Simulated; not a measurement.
**GaAs: band-structure calculation**

- system: GaAs (2 atoms in the cell)
- method: DFT, PBE, plane waves, PAW, no spin polarisation

The structure was built on a prototype by a generator. The geometry comes from this level: r2SCAN (a point of a series of strains). It belongs to a series of runs on one base structure; here: uniaxial_z strain -1.2%. Figures and captions count atoms from 1; the log counts them from 0 in places.

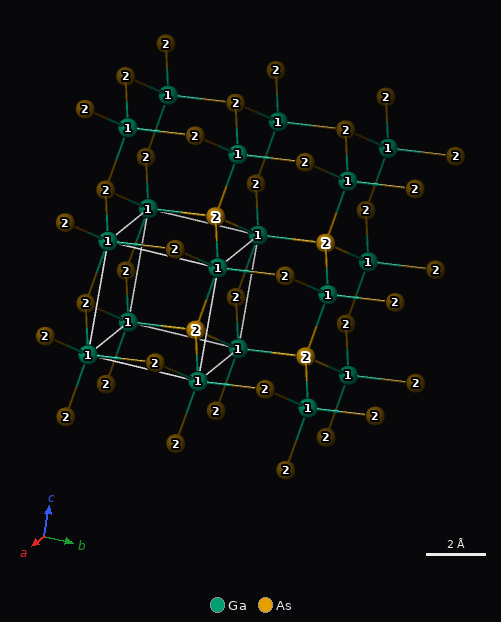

Figure 1. The structure as given in the input (ball-and-stick view of the reduced cell, repeated 1 × 2 × 2, seen slightly off an axis; neighbours outside the cell are drawn fainter; atoms are numbered from 1 in the order of the input). Near neighbours in the crystal (not all of them lie inside the picture): Ga has 4 As at 2.44 Å; As has 4 Ga at 2.44 Å.

**Key numbers**

- outcome: converged
- space group (tolerance 0.01 Å): I-4m2 (119)
- electrons treated: 28
- free energy: −8639.8281 eV
- Fermi energy: 8.556 eV
- band gap: 0.51 eV
- pressure: 3.67 GPa
- largest force (length of the vector): under 0.001 eV/Å
- hardware: 4 threads of an Arm (aarch64) CPU, shared host
- wall time: 2 s (CPU time 6.7 s)
- peak memory: 0.37 GiB

**Input file**
```yaml
crystal:
  lattice:
    - [0.0, 2.8330850947, 2.7996546906]
    - [2.8330850947, 0.0, 2.7996546906]
    - [2.8330850947, 2.8330850947, 0.0]
  atoms:
    - { symbol: Ga, position: [0.0, 0.0, 0.0] }
    - { symbol: As, position: [0.25, 0.25, 0.25] }
kpoints:
  mp_grid: { grid: [8, 8, 8] }
  band_path:
    path:
      - [0.0, 0.0, 0.0]
      - [-0.5, -0.5, 0.0]
      - [-0.375, -0.375, 0.25]
      - [-0.375, 0.0, 0.375]
      - [0.0, 0.0, 0.5]
      - [-0.5, -0.25, 0.25]
    npoints: 1
hamiltonian:
  xc: pbe
scf:
  occupations: { method: fermi_dirac, width: 0.02 }
  n_extra_bands: 4
output:
  forces: true
  stress: true
  eigenvalues: true
```

**What the program printed**
```
scf.n_extra_bands = 4 over 14 filled bands (N_el = 28.0): the run solves 18 bands
Engine: dft, aarch64-unknown-linux-gnu
Pseudopotentials: kind: paw
Pseudopotential: Ga, paw, valence charge 13, recommended cutoff 420 eV (normal), Ga.paw
Pseudopotential: As, paw, valence charge 15, recommended cutoff 420 eV (normal), As.paw
Functional definition: PBE
  parameter kappa = 0.804
  parameter beta = 0.06672455060314922
  exchange = pbe_x(kappa = kappa, mu = beta*pi^2/3)
  correlation = pbe_c(beta = beta)
Crystal: 2 atoms, lattice volume = 44.942 Å³
Basis set: ecut = 420 eV, 893 PW (Γ), exchange–correlation on 54×54×54 points (8 copies of the dense FFT grid, shifted against one another)
Bands: 18, of which v1, the nominal top of the filled ones, is band 14 counted from 1 (13 counted from 0)
Symmetry: 8 space group operations
Space group: I-4m2 (ITA 119), of the structure as read, at distance tolerance 3.6e-5 Å
k-points: 59 of 512 (time reversal used)
Non-local potential: Ga, projectors of the file, l = 0: 2, l = 1: 2, l = 2: 3, l = 3: 1
Non-local potential: As, projectors of the file, l = 0: 2, l = 1: 2, l = 2: 3, l = 3: 1
PAW form: soft (Blöchl's): semilocal exchange-correlation on the pseudo side does not see the compensation charge
PAW one-centre angular grid: Ga, 590 points (default); XC on 64 Gauss nodes
PAW one-centre angular grid: As, 590 points (default); XC on 64 Gauss nodes
Initial density: superposition of atomic densities (neutral atoms: chi_scale 0, normalization atom), corrected by the library's trained network
Initial wavefunctions: pseudopotential atomic-orbital guess
Functional: x = pbe(κ = 0.804, μ = 0.2195149727645171), c = pbe(β = 0.06672455060314922)
SCF iter   1: F=—  HF=-8639.829060 eV  |F-HF|=—  |Δ(HF+E_count)|=         —  Δρ=1.77e-3  dr2=2.32e-3  ethr=1.77e-3  ⟨swp⟩=6.0  Hψ=5053  notcnv=0
preconditioner: auto → none  [insulator: Δε(μ)=0.501 eV  Ē_g=15.515 eV  σ=0.020 eV  W_gap=1.00  n_scr=14 (ndim 8)  ℏωp=23.5 eV  f_vac=0.084  D(μ)=0.00/eV (n_scr^D=0)  ε∞_Penn≈3.3]
SCF iter   2: F=—  HF=-8639.828203 eV  |F-HF|=—  |Δ(HF+E_count)|=   8.57e-4  Δρ=8.57e-4  dr2=2.87e-4  ethr=8.29e-6  ⟨swp⟩=2.0  Hψ=2301  notcnv=0
SCF iter   3: F=—  HF=-8639.828125 eV  |F-HF|=—  |Δ(HF+E_count)|=   7.88e-5  Δρ=2.56e-4  dr2=3.49e-5  ethr=1.02e-6  ⟨swp⟩=2.0  Hψ=1689  notcnv=0
SCF iter   4: F=—  HF=-8639.828139 eV  |F-HF|=—  |Δ(HF+E_count)|=   1.42e-5  Δρ=1.33e-4  dr2=1.05e-5  ethr=1.25e-7  ⟨swp⟩=2.7  Hψ=1599  notcnv=0
SCF iter   5: F=—  HF=-8639.828146 eV  |F-HF|=—  |Δ(HF+E_count)|=   7.18e-6  Δρ=3.72e-5  dr2=6.88e-7  ethr=3.76e-8  ⟨swp⟩=2.0  Hψ=1298  notcnv=0
SCF iter   6: F=-8639.828146 eV  HF=-8639.828146 eV  |F-HF|=3.19e-9  |Δ(HF+E_count)|=   4.80e-7  Δρ=6.00e-6  dr2=2.15e-8  ethr=3.57e-10  ⟨swp⟩=5.2  Hψ=4856  notcnv=0
SCF 1 converged in 6 iterations: F = -8639.828146 eV  dr2 = 2.15e-8
  greatest PAW one-centre occupation: 0.999 electrons in one spin orbital (limit 2), on the As atom at site 1 (counted from 0), in its partial waves of l = 2
NSCF: frozen V_eff on 6 k-points
SCF converged after 6 iterations
Free energy (F): -8639.828146 eV
Harris-Foulkes:  -8639.828146 eV  (|F-HF|=3.19e-9)
Internal energy: -8639.828146 eV  (E = F + TS)
E sigma→0 (E₀):  -8639.828146 eV
Fermi energy:    8.555970 eV
--- Per-component energies (eV) ---
  E_band       = -310.224378
  E_kinetic    = 219.634315
  E_local      = -3907.714645  (includes V_loc(G=0)·N_el)
  E_nonlocal   = -245.788485
  E_hartree    = 1970.381682
  E_xc         = -148.577972
  E_vxc        = -137.640188  (∫ρ·V_xc dr)
  E_paw        = -3824.241140  (= ΣΔE_a)
  E_vpaw       = -179.479614  (= ΣTr[D̂ρ^β])
  E_aug_tail   = -0.000111  (compensation charges beyond the density's cutoff)
  E_ewald      = -2703.521791
  E_smearing   = -0.000000  (= −TS)
  E_closure    = 0.000000  (closes the sum)
  Σ components = -8639.828146   (vs F -8639.828146, Δ=0.00e0)
--- Forces (eV/Å), atoms counted from 1 ---
  atom   1  Ga    -0.00000000    -0.00000000    -0.00000000
  atom   2  As     0.00000000    -0.00000000     0.00000000
  max |Σ_I F_I| component: 1.79e-16 eV/Å
--- Stress (GPa, compression-positive) ---
        3.443165       0.000000      -0.000000
        0.000000       3.443165      -0.000000
       -0.000000      -0.000000       4.129446
  P = ⅓ Tr σ = 3.6719 GPa (36.719 kbar)
--- Band table (eV; the first three rows and the last of 59) ---
  k-point 0: bands = ["-26.8854", "-26.8842", "-26.8842", "-26.8754", "-26.8740", "-6.5375", "-6.5375", "-6.5345", "-6.4573", "-6.4554", "-4.5093", "8.2335", "8.2335", "8.3006", "8.8100", "11.9762", "12.0080", "12.0080"]
  k-point 1: bands = ["-26.8853", "-26.8841", "-26.8841", "-26.8754", "-26.8739", "-6.5508", "-6.5339", "-6.5318", "-6.4576", "-6.4556", "-4.3251", "6.2964", "7.9911", "8.0458", "9.8728", "12.3282", "12.3546", "12.4763"]
  k-point 2: bands = ["-26.8851", "-26.8839", "-26.8838", "-26.8753", "-26.8739", "-6.5816", "-6.5259", "-6.5240", "-6.4573", "-6.4549", "-3.8110", "4.1107", "7.5369", "7.6108", "9.7250", "12.8538", "12.8773", "14.2399"]
  k-point 58: bands = ["-26.8863", "-26.8823", "-26.8823", "-26.8745", "-26.8743", "-6.6520", "-6.4865", "-6.4865", "-6.4849", "-6.4422", "-1.9559", "1.4690", "5.5102", "5.5102", "9.6681", "9.8421", "18.4742", "18.4742"]
```

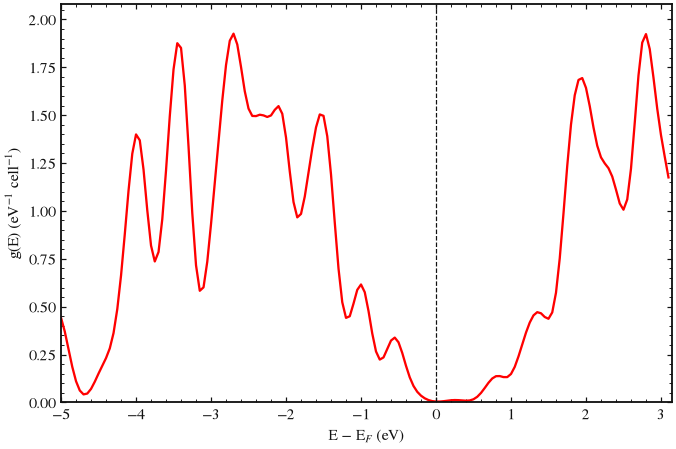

Figure 2. Density of states (the curve is built from the levels of the k mesh with Gaussians 0.3 eV wide, which also blur the band edges), with energies from the Fermi level. Small ripples come from the finite k-point mesh.
